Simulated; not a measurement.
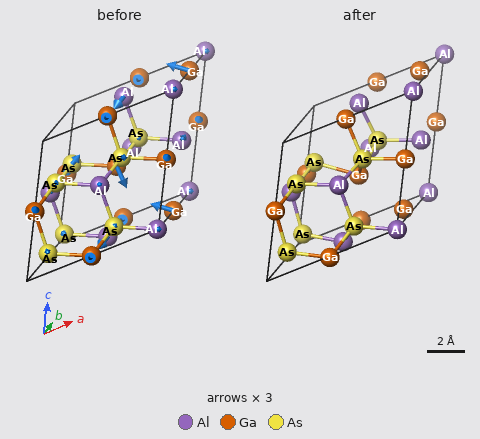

The structure of a crystal of Al4Ga4As7 (a generated structure, set up in P1) (coarse preliminary run) before (left) and after (right) a relaxation, at one scale. The blue arrows give the displacements (the part carried along by the change of the cell is left out), 3 times their true length.

The picture is a ball-and-stick view of the cell of the calculation, reduced to other axes (origin shifted), seen slightly off an axis. Lengths and directions refer to the drawn axes.

Case: 1 of 8 As atoms taken out at random.

Level of theory: DFT r2SCAN, scalar-relativistic, plane waves, PAW.

Input
```yaml
crystal:
  lattice:
    - [-4.0118111742, 2.3162202614, -6.5502503557]
    - [4.0118111742, 2.3162202614, -6.5502503557]
    - [0.0, -4.6324405227, -6.5502503557]
  atoms:
    - { symbol: Al, position: [0.501842333, 0.0003293667, 0.4987040994] }
    - { symbol: Al, position: [0.9987182946, 0.4994864623, 0.5010951774] }
    - { symbol: Al, position: [0.5025061749, 0.5017192601, 0.9975034712] }
    - { symbol: Al, position: [0.0011958527, 0.999590823, 0.0002758574] }
    - { symbol: Ga, position: [0.9958762852, 0.5012953532, 0.0022809981] }
    - { symbol: Ga, position: [0.4954012205, 0.0030985011, 0.001936996] }
    - { symbol: Ga, position: [0.9993342826, 0.9946751049, 0.4992999558] }
    - { symbol: Ga, position: [0.5003317633, 0.4943309014, 0.5017307187] }
    - { symbol: As, position: [0.3792385324, 0.8788463256, 0.3774943589] }
    - { symbol: As, position: [0.8771483426, 0.3766574546, 0.3745096236] }
    - { symbol: As, position: [0.3762684904, 0.3767326268, 0.8782482263] }
    - { symbol: As, position: [0.8687158588, 0.3763922543, 0.8775683169] }
    - { symbol: As, position: [0.3770927242, 0.8751102362, 0.8727207736] }
    - { symbol: As, position: [0.8797822854, 0.8707474985, 0.3744547152] }
    - { symbol: As, position: [0.3767743306, 0.3805368277, 0.372898905] }
  symmetry: { detect: false }
basis:
  ecutwfc: 500
kpoints:
  mp_grid: { grid: [2, 2, 2], shift: [0.5, 0.5, 0.5] }
hamiltonian:
  xc: r2scan
scf:
  occupations: { method: gaussian, width: 0.1 }
  lower_state_search: "off"
output:
  forces: true
  stress: true
  eigenvalues: true
relax:
  adjacent_minimum: "off"
  f_tol: 0.04
  max_steps: 50
  cell: { stress_tol: 0.3 }
```

Run as
```bash
dft run input.yaml --threads 4 --pin off --max-ram 9216MiB --backend cpu --events-out ev --progress --plain --runs-dir out
```

### Describe what moved and what it gained.

Over 8 accepted moves (11 points after the start) the energy falls by 0.452 eV per cell of the calculation. The largest force component goes from 0.83 to 0.038 eV/Å. Pressure: −0.55 GPa at the start and 0.04 GPa at the end. The line search rejected the trial steps at points 6, 8 of the run, counted from 0. The SCF was repeated once at an unchanged geometry on a basis and grid sized afresh for the cell, which shifted the energy by 0.9 meV per cell of the calculation at most. The largest moves relative to the cell, 0.45 Å, are those of Ga5 and Ga7. Ga7 goes roughly along [1 0 −2]. Largest moves by element: Ga 0.45 Å, Al 0.37 Å, As 0.23 Å. Cell: a 8.023 → 7.928 Å (−1.2 %), b 8.023 → 8.003 Å (−0.2 %), c 8.023 → 7.927 Å (−1.2 %), α 60.0° → 60.5°, β 60.0° → 59.8°, γ 60.0° → 60.5°. Volume −2.0 %. Among the contacts that change: Ga5–As10 2.439 → 2.601 Å, Ga7–As14 2.413 → 2.559 Å, Ga7–As10 2.503 → 2.601 Å, Ga5–As12 2.468 → 2.560 Å. Among the angles between lasting bonds that change: Ga5–As10–Ga7 109.1° → 133.9°, Al4–As13–Ga6 108.1° → 89.8°, As10–Ga7–As14 110.9° → 95.7°. The space group (tolerance 0.01 Å) goes from P1 (No. 1) to Cm (No. 8).

Limits of the set-up: the k-point mesh may be coarse for a cell with partly filled bands.

Time and hardware: the r2SCAN cell relaxation behind this (15 atoms in its input) needed 78 s of wall time on 4 threads of AMD EPYC 9R45 (Zen 5), with a peak memory of 1.9 GiB. The host was shared, so the time is rough. The program was a development build.
